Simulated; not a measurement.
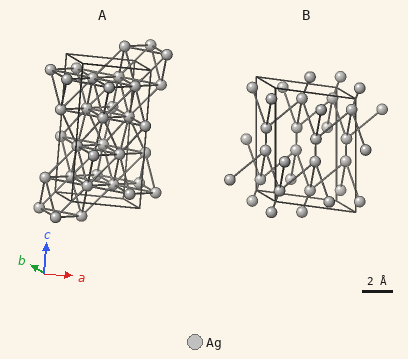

Two geometries of solid Ag (built on the F_12 type) (coarse preliminary run), drawn at one scale. One is the start of a relaxation, the other its converged end. The picture is a ball-and-stick view of the conventional cell (2 times the calculation's cell), seen slightly off an axis. Lengths and directions refer to the drawn axes.

The calculation used DFT PBE, scalar-relativistic, plane waves, PAW. Set-up: plane-wave cutoff 420 eV; k-point mesh 6 × 6 × 2; occupations gaussian; smearing width 0.1 eV; no spin polarisation; cell and atoms relaxed; force threshold 0.04 eV/Å; at most 70 steps.

> Which one is relaxed?

Structure A is the relaxed one. Case: F type (C2/m, No. 12). The largest moves relative to the cell, 0.83 Å, are those of Ag atoms. The volume changes by −10.9 %, with a 5.935 → 5.020 Å (−15.4 %), b 3.539 → 3.022 Å (−14.6 %), c 7.860 → 9.527 Å (+21.2 %), β 102.2° → 95.5°. Near-neighbour distances that change, for instance: Ag–Ag 1.554 → 3.041 Å, Ag–Ag 1.561 → 2.885 Å, Ag–Ag 3.572 → 2.871 Å, Ag–Ag 3.572 → 2.940 Å. New near contacts form: Ag–Ag (3.57 → 2.87 Å), Ag–Ag (3.57 → 2.94 Å). Bond angles that change, for instance: Ag–Ag–Ag 147.1° → 179.9°, Ag–Ag–Ag 127.1° → 106.2°, Ag–Ag–Ag 134.8° → 121.0°. The space group stays C2/m (No. 12). After 16 accepted moves (18 points after the start) the energy has fallen by 12235 meV per atom. The largest force component goes from 100 to 0.002 eV/Å. The pressure goes from 203.83 to 0.00 GPa. The SCF was repeated twice at an unchanged geometry on a basis and grid sized afresh for the cell, which shifted the energy by 9.8 meV per atom at most. The run took roughly 50 core-seconds on a shared host.

Limits of the set-up: the k-point mesh may be coarse for a cell with partly filled bands.
